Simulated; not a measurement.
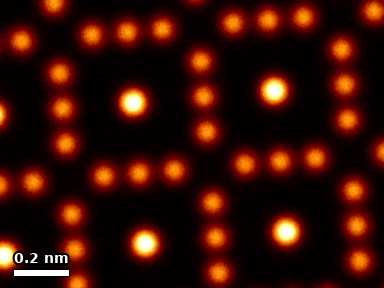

Dark-field STEM-like image of Al (Pm-3n, No. 223) along [001]. The image is simulated as a sum over atoms of Z^1.6, blurred by a 0.75 Å probe (no channelling). The probe carries 15 % of its weight in a tail 2.5 times as wide. Shot noise was added. Atomic positions: the geometry given to an electronic-structure calculation, possibly off equilibrium; the starting structure was generated, so it need not be a known form of this composition.

What can be read from this image?

The columns repeat on a square net with a repeat of 5.16 Å (plane group p4mm). The brightest columns hold 2 Al per repeat; in falling brightness follow 1 Al (about 50 %). Brightness is counted from the darkest point of the image. The shortest distance between visible columns is 1.29 Å in projection (between Al columns). Along the beam the structure repeats every 5.16 Å (by the cell; the image doesn't show it).

Time and hardware: the run behind this (8 atoms in its input) took 0.85 s on 4 threads of Arm Neoverse V1, with a peak memory of 0.38 GiB. The host was shared, and the program was a development build.
